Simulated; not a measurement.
# Run report: Ga, geometry relaxation (part 1 of 2)

The run: geometry relaxation of Ga (Ia-3, 8 atoms in the cell). Method and program: DFT PBE, scalar-relativistic, plane waves, PAW, no spin polarisation.

The structure was made by a generator, so it may or may not be a known phase. Figures and captions count atoms from 1; the log counts them from 0 in places.

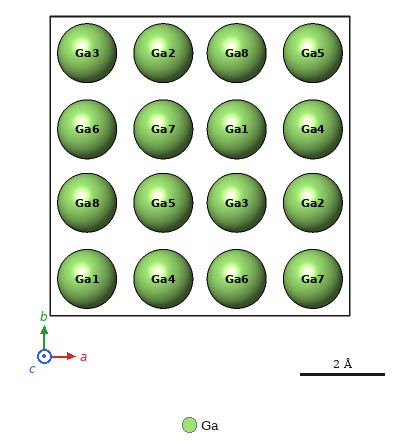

Fig. 1: The structure as given in the input (spheres-only view of the cell 2 times as large as that of the calculation, set on its symmetry axes, along the c axis; atoms are numbered from 1 in the order of the input). An atom can appear more than once, as a periodic image.

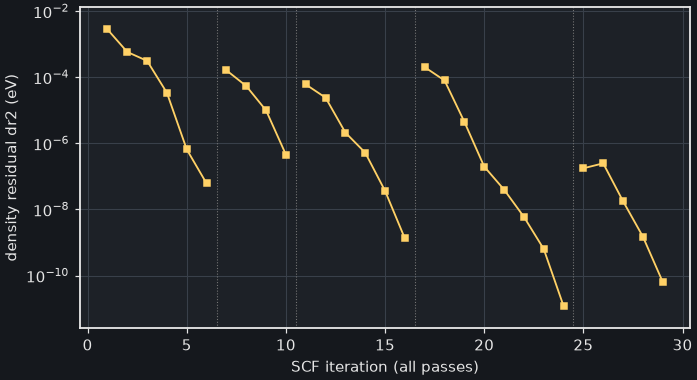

Fig. 2: Convergence of the self-consistent field: density residual dr2 against the SCF iteration. The dotted lines part the SCF passes of the relaxation: geometry steps, rejected trials and re-solves on a re-selected basis. The 5 passes take 4 to 8 iterations each, 29 in all.

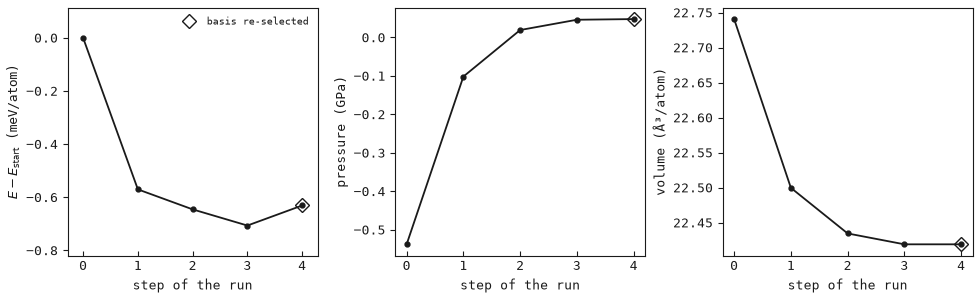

Fig. 3: Progress of the relaxation, step by step (the first geometry is step 0 here and step 1 in the log).

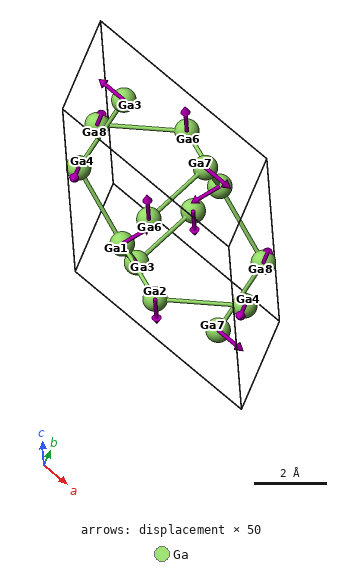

Fig. 4: The starting structure with the displacements (without the part carried along by the change of the cell) as pink arrows, magnified 50 times (ball-and-stick view of the cell of the calculation, seen at an oblique angle). After 3 geometry steps the energy has fallen by 0.7 meV per atom. The largest force component goes from 0.0056 to 0.0021 eV/Å. The pressure goes from −0.54 to 0.05 GPa. The largest moves relative to the cell, 0.019 Å, are those of 8 atoms (Ga1, Ga2, Ga3, Ga4 and others). Cell: a = b = c 6.183 → 6.153 Å (−0.5 %). Volume −1.4 %. Among the contacts that change: Ga1–Ga2 2.524 → 2.512 Å. The space group, which depends on the tolerance, stays Ia-3 (No. 206). A last SCF at the same geometry on a re-selected plane-wave basis shifts the energy by +0.1 meV per atom. (Atoms are counted from 1 in the order of the input.)

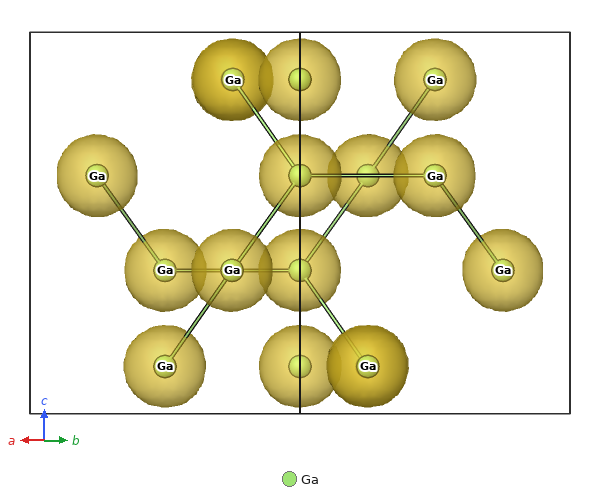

Fig. 5: Isosurface of the valence charge density (pseudo) at 0.8 e/Å³ (yellow), seen along [110]. Sticks mark near contacts. The outline is the cell set on symmetry axes. At this value the density breaks into separate islands; it holds about 70 % of the electrons treated as valence (semicore included). It is pinched off along the Ga–Ga (2.51 Å) contacts. On the grid the lowest density along these lines, outside the cores, is 0.36 e/Å³ (Ga–Ga, 2.51 Å). The plotted fields are those of the smooth pseudo-waves, so they aren't physical inside the PAW spheres.

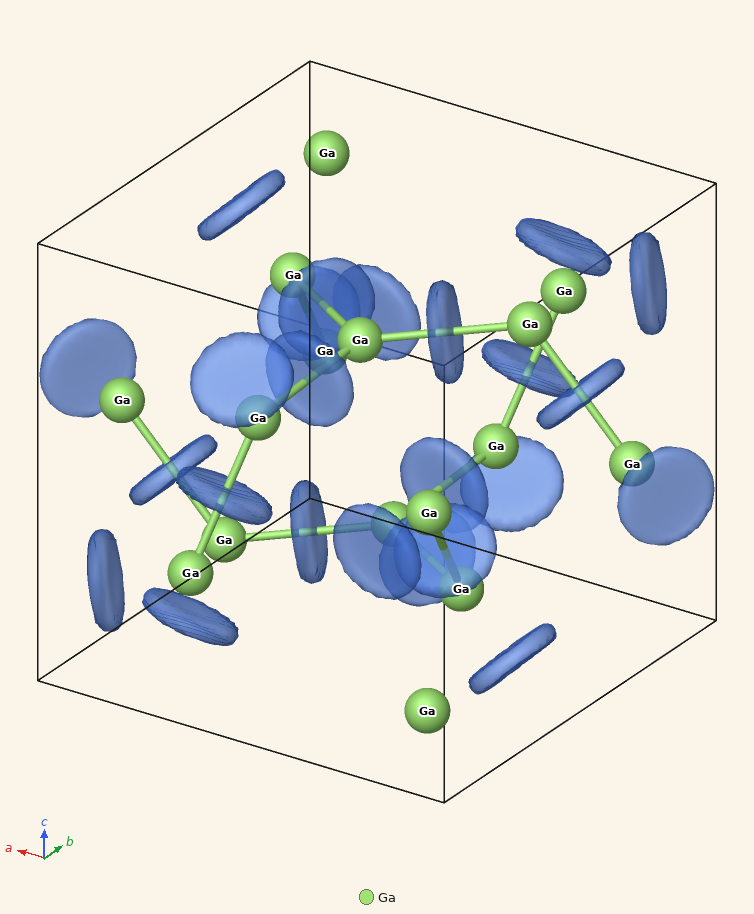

Fig. 6: Isosurface of the electron localisation function at 0.5 (blue), seen at an oblique angle. Only the valence region is drawn (cores and ρ < 0.01 e/Å³ removed). Sticks mark near contacts. The outline is the cell set on symmetry axes. The ELF exceeds this value in 24 regions between bonded Ga–Ga atoms (shared pairs), counted in one cell of 16 atoms.  Values along some short contacts: Ga–Ga (2.51 Å): the ELF is about 0.55 at the midpoint (nearly free electrons, as in a simple metal).

The input that produced these results follows, with the program's output.

### Input file
```yaml
crystal:
  lattice:
    - [-3.5695324252, 3.5695324252, 3.5695324252]
    - [3.5695324252, -3.5695324252, 3.5695324252]
    - [3.5695324252, 3.5695324252, -3.5695324252]
  atoms:
    - { symbol: Ga, position: [0.2453244087, 0.2453244087, 0.2453244087] }
    - { symbol: Ga, position: [0.5, 0.0, 0.2546755913] }
    - { symbol: Ga, position: [0.2546755913, 0.5, 0.0] }
    - { symbol: Ga, position: [0.0, 0.2546755913, 0.5] }
    - { symbol: Ga, position: [0.7546755913, 0.7546755913, 0.7546755913] }
    - { symbol: Ga, position: [0.5, 0.0, 0.7453244087] }
    - { symbol: Ga, position: [0.7453244087, 0.5, 0.0] }
    - { symbol: Ga, position: [0.0, 0.7453244087, 0.5] }
basis:
  ecutwfc: 420
kpoints:
  mp_grid: { grid: [8, 8, 8] }
hamiltonian:
  xc: pbe
scf:
  occupations: { method: gaussian, width: 0.1 }
output:
  forces: true
  stress: true
  eigenvalues: true
  write_density: true
  write_potential: true
  elf: true
  volumetric_format: npy
relax:
  adjacent_minimum: "off"
  f_tol: 0.01
  max_steps: 80
  cell: { stress_tol: 0.05 }
```

Launch command:
```bash
dft run input.yaml --threads 1 --pin off --max-ram 2560MiB --backend cpu --events-out ev --progress --plain --runs-dir out
```

### The program's output
```
Engine: dft, x86_64-unknown-linux-gnu
Pseudopotentials: kind: paw
Pseudopotential: Ga, paw, valence charge 13, recommended cutoff 420 eV (normal), Ga.paw
Functional definition: PBE
  parameter kappa = 0.804
  parameter beta = 0.06672455060314922
  exchange = pbe_x(kappa = kappa, mu = beta*pi^2/3)
  correlation = pbe_c(beta = beta)
Crystal: 8 atoms, lattice volume = 181.926 Å³
Basis set: ecut = 420 eV, 3559 PW (Γ), exchange–correlation on 90×90×90 points (8 copies of the dense FFT grid, shifted against one another)
Bands: 63, of which v1, the nominal top of the filled ones, is band 52 counted from 1 (51 counted from 0)
Symmetry: 24 space group operations
Space group: Ia-3 (ITA 206), of the structure as read, at distance tolerance 5.7e-5 Å
k-points: 35 of 512
Non-local potential: Ga, projectors of the file, l = 0: 2, l = 1: 2, l = 2: 3, l = 3: 1
PAW form: soft (Blöchl's): semilocal exchange-correlation on the pseudo side does not see the compensation charge
PAW one-centre angular grid: Ga, 590 points (default); XC on 64 Gauss nodes
Initial density: superposition of atomic densities (neutral atoms: chi_scale 0, normalization atom), corrected by the library's trained network
Initial wavefunctions: pseudopotential atomic-orbital guess
Functional: x = pbe(κ = 0.804, μ = 0.2195149727645171), c = pbe(β = 0.06672455060314922)
SCF iter   1: F=—  HF=-30262.539541 eV  |F-HF|=—  |Δ(HF+E_count)|=         —  Δρ=1.53e-3  dr2=2.82e-3  ethr=1.77e-3  ⟨swp⟩=5.9  Hψ=7793  notcnv=0  defer=18
preconditioner: auto → Kerker (q_TF=auto, 2.486 Å⁻¹)  [metal: Δε(μ)=0.021 eV  Ē_g=15.316 eV  σ=0.100 eV  W_gap=0.12  n_scr=42 (ndim 8)  ℏωp=28.1 eV  f_vac=0.000  D(μ)=3.73/eV (n_scr^D=18)]
SCF iter   2: F=—  HF=-30262.535244 eV  |F-HF|=—  |Δ(HF+E_count)|=   4.30e-3  Δρ=7.11e-4  dr2=5.85e-4  ethr=2.71e-6  ⟨swp⟩=2.0  Hψ=3967  notcnv=0  defer=24
SCF iter   3: F=—  HF=-30262.535115 eV  |F-HF|=—  |Δ(HF+E_count)|=   1.30e-4  Δρ=4.69e-4  dr2=3.15e-4  ethr=5.63e-7  ⟨swp⟩=2.0  Hψ=3462  notcnv=0  defer=24
SCF iter   4: F=—  HF=-30262.535303 eV  |F-HF|=—  |Δ(HF+E_count)|=   1.89e-4  Δρ=1.58e-4  dr2=3.39e-5  ethr=3.03e-7  ⟨swp⟩=2.4  Hψ=3723  notcnv=0  defer=24
SCF iter   5: F=—  HF=-30262.535324 eV  |F-HF|=—  |Δ(HF+E_count)|=   2.13e-5  Δρ=2.36e-5  dr2=6.55e-7  ethr=3.26e-8  ⟨swp⟩=2.0  Hψ=3883  notcnv=0  defer=24
SCF iter   6: F=-30262.535325 eV  HF=-30262.535325 eV  |F-HF|=3.56e-8  |Δ(HF+E_count)|=   4.83e-7  Δρ=8.04e-6  dr2=6.12e-8  ethr=9.62e-11  ⟨swp⟩=12.0  Hψ=15324  notcnv=0
SCF 1 converged in 6 iterations: F = -30262.535325 eV  dr2 = 6.12e-8
  greatest PAW one-centre occupation: 0.995 electrons in one spin orbital (limit 2), on the Ga atom at site 7 (counted from 0), in its partial waves of l = 2
relax step   1: F+E_penalty+E_count = -30262.53532480 eV  Δ(F+E_penalty+E_count) = +0.000e0 eV  max|allowed force component| = 5.608e-3 eV/Å  Δτ_max = 0.0000 Å  P = -0.538 GPa  Ω = 181.926 Å³  (6 SCF iters, dr2 threshold 1.00e-7 eV, accepted)
Crystal: 8 atoms, lattice volume = 179.998 Å³
Basis set: ecut = 420 eV, 3511 PW (Γ), exchange–correlation on 90×90×90 points (8 copies of the dense FFT grid, shifted against one another)
Initial density: handed on by an earlier stage of this run
Initial wavefunctions: those handed on with the density
iter 1 solved again at ethr=1.74e-7 eV; its pass at ethr=3.10e-3 eV (dr2=1.81e-4 eV) is discarded
SCF iter   1: F=—  HF=-30262.539920 eV  |F-HF|=—  |Δ(HF+E_count)|=         —  Δρ=3.47e-4  dr2=1.63e-4  ethr=1.74e-7  ⟨swp⟩=2.0  Hψ=9396  notcnv=0
preconditioner: auto → Kerker (q_TF=auto, 2.490 Å⁻¹)  [metal: Δε(μ)=0.021 eV  Ē_g=15.328 eV  σ=0.100 eV  W_gap=0.12  n_scr=42 (ndim 8)  ℏωp=28.2 eV  f_vac=0.000  D(μ)=3.68/eV (n_scr^D=18)]
SCF iter   2: F=—  HF=-30262.539895 eV  |F-HF|=—  |Δ(HF+E_count)|=   2.48e-5  Δρ=1.98e-4  dr2=5.45e-5  ethr=1.56e-7  ⟨swp⟩=2.0  Hψ=3778  notcnv=0
SCF iter   3: F=—  HF=-30262.539892 eV  |F-HF|=—  |Δ(HF+E_count)|=   3.40e-6  Δρ=8.11e-5  dr2=9.95e-6  ethr=5.24e-8  ⟨swp⟩=2.0  Hψ=3605  notcnv=0
SCF iter   4: F=-30262.539887 eV  HF=-30262.539886 eV  |F-HF|=1.55e-7  |Δ(HF+E_count)|=   5.40e-6  Δρ=2.14e-5  dr2=4.57e-7  ethr=6.95e-10  ⟨swp⟩=7.0  Hψ=15329  notcnv=0
SCF 2 converged in 4 iterations: F = -30262.539887 eV  dr2 = 4.57e-7
  greatest PAW one-centre occupation: 0.994 electrons in one spin orbital (limit 2), on the Ga atom at site 6 (counted from 0), in its partial waves of l = 2
relax step   2: F+E_penalty+E_count = -30262.53988652 eV  Δ(F+E_penalty+E_count) = -4.562e-3 eV  max|allowed force component| = 5.386e-3 eV/Å  Δτ_max = 0.0031 Å  P = -0.102 GPa  Ω = 179.998 Å³  energy of the carried Pulay correction = +4.486e-4 eV  (4 SCF iters, dr2 threshold 7.23e-7 eV, accepted)
Crystal: 8 atoms, lattice volume = 179.477 Å³
iter 1 solved again at ethr=5.80e-8 eV; its pass at ethr=3.10e-3 eV (dr2=6.03e-5 eV) is discarded
SCF iter   1: F=—  HF=-30262.540456 eV  |F-HF|=—  |Δ(HF+E_count)|=         —  Δρ=2.60e-4  dr2=6.09e-5  ethr=5.80e-8  ⟨swp⟩=2.0  Hψ=9364  notcnv=0
preconditioner: auto → Kerker (q_TF=auto, 2.491 Å⁻¹)  [metal: Δε(μ)=0.017 eV  Ē_g=15.341 eV  σ=0.100 eV  W_gap=0.10  n_scr=42 (ndim 8)  ℏωp=28.3 eV  f_vac=0.000  D(μ)=3.67/eV (n_scr^D=18)]
SCF iter   2: F=—  HF=-30262.540453 eV  |F-HF|=—  |Δ(HF+E_count)|=   2.95e-6  Δρ=1.46e-4  dr2=2.42e-5  ethr=5.80e-8  ⟨swp⟩=1.0  Hψ=2205  notcnv=0
SCF iter   3: F=—  HF=-30262.540491 eV  |F-HF|=—  |Δ(HF+E_count)|=   3.71e-5  Δρ=3.53e-5  dr2=2.12e-6  ethr=2.33e-8  ⟨swp⟩=2.3  Hψ=3809  notcnv=0
SCF iter   4: F=—  HF=-30262.540490 eV  |F-HF|=—  |Δ(HF+E_count)|=   1.07e-6  Δρ=2.02e-5  dr2=5.22e-7  ethr=2.04e-9  ⟨swp⟩=2.0  Hψ=3918  notcnv=0
SCF iter   5: F=—  HF=-30262.540489 eV  |F-HF|=—  |Δ(HF+E_count)|=   3.41e-8  Δρ=3.55e-6  dr2=3.65e-8  ethr=5.02e-10  ⟨swp⟩=2.1  Hψ=4036  notcnv=0
SCF iter   6: F=-30262.540489 eV  HF=-30262.540489 eV  |F-HF|=3.78e-10  |Δ(HF+E_count)|=   6.66e-9  Δρ=8.54e-7  dr2=1.32e-9  ethr=2.48e-11  ⟨swp⟩=7.2  Hψ=11843  notcnv=0
SCF 3 converged in 6 iterations: F = -30262.540489 eV  dr2 = 1.32e-9
relax step   3: F+E_penalty+E_count = -30262.54048948 eV  Δ(F+E_penalty+E_count) = -6.030e-4 eV  max|allowed force component| = 4.373e-3 eV/Å  Δτ_max = 0.0051 Å  P = +0.019 GPa  Ω = 179.477 Å³  energy of the carried Pulay correction = +5.706e-4 eV  (6 SCF iters, dr2 threshold 2.58e-8 eV, accepted)
Crystal: 8 atoms, lattice volume = 179.353 Å³
iter 1 solved again at ethr=1.85e-7 eV; its pass at ethr=3.10e-3 eV (dr2=1.92e-4 eV) is discarded
SCF iter   1: F=—  HF=-30262.540949 eV  |F-HF|=—  |Δ(HF+E_count)|=         —  Δρ=5.28e-4  dr2=2.03e-4  ethr=1.85e-7  ⟨swp⟩=2.0  Hψ=7966  notcnv=0
preconditioner: auto → Kerker (q_TF=auto, 2.491 Å⁻¹)  [metal: Δε(μ)=0.012 eV  Ē_g=15.346 eV  σ=0.100 eV  W_gap=0.07  n_scr=42 (ndim 8)  ℏωp=28.3 eV  f_vac=0.000  D(μ)=3.66/eV (n_scr^D=18)]
SCF iter   2: F=—  HF=-30262.540941 eV  |F-HF|=—  |Δ(HF+E_count)|=   7.09e-6  Δρ=2.88e-4  dr2=8.02e-5  ethr=1.85e-7  ⟨swp⟩=1.0  Hψ=2205  notcnv=0
SCF iter   3: F=—  HF=-30262.540952 eV  |F-HF|=—  |Δ(HF+E_count)|=   1.05e-5  Δρ=4.92e-5  dr2=4.48e-6  ethr=7.71e-8  ⟨swp⟩=3.0  Hψ=4128  notcnv=0
SCF iter   4: F=—  HF=-30262.540976 eV  |F-HF|=—  |Δ(HF+E_count)|=   2.37e-5  Δρ=8.38e-6  dr2=1.98e-7  ethr=4.31e-9  ⟨swp⟩=2.0  Hψ=2775  notcnv=0
SCF iter   5: F=—  HF=-30262.540976 eV  |F-HF|=—  |Δ(HF+E_count)|=   7.21e-8  Δρ=5.88e-6  dr2=3.99e-8  ethr=1.90e-10  ⟨swp⟩=2.0  Hψ=4034  notcnv=0
SCF iter   6: F=—  HF=-30262.540976 eV  |F-HF|=—  |Δ(HF+E_count)|=   3.63e-8  Δρ=2.28e-6  dr2=5.99e-9  ethr=3.84e-11  ⟨swp⟩=2.0  Hψ=4034  notcnv=0
SCF iter   7: F=—  HF=-30262.540976 eV  |F-HF|=—  |Δ(HF+E_count)|=  1.71e-10  Δρ=7.03e-7  dr2=6.37e-10  ethr=5.76e-12  ⟨swp⟩=2.0  Hψ=4034  notcnv=0
SCF iter   8: F=-30262.540976 eV  HF=-30262.540976 eV  |F-HF|=1.82e-11  |Δ(HF+E_count)|=  3.71e-10  Δρ=1.02e-7  dr2=1.20e-11  ethr=1.00e-12  ⟨swp⟩=6.1  Hψ=10117  notcnv=0
SCF 4 converged in 8 iterations: F = -30262.540976 eV  dr2 = 1.20e-11
  greatest PAW one-centre occupation: 0.994 electrons in one spin orbital (limit 2), on the Ga atom at site 4 (counted from 0), in its partial waves of l = 2
```

Run time: the PBE cell relaxation behind this (8 atoms in its input) took 5.8 min (wall time) on one thread of Intel Xeon at 2.5 GHz (Skylake/Cascade Lake), with a peak memory of 0.64 GiB. The host was shared, and the program was a development build.
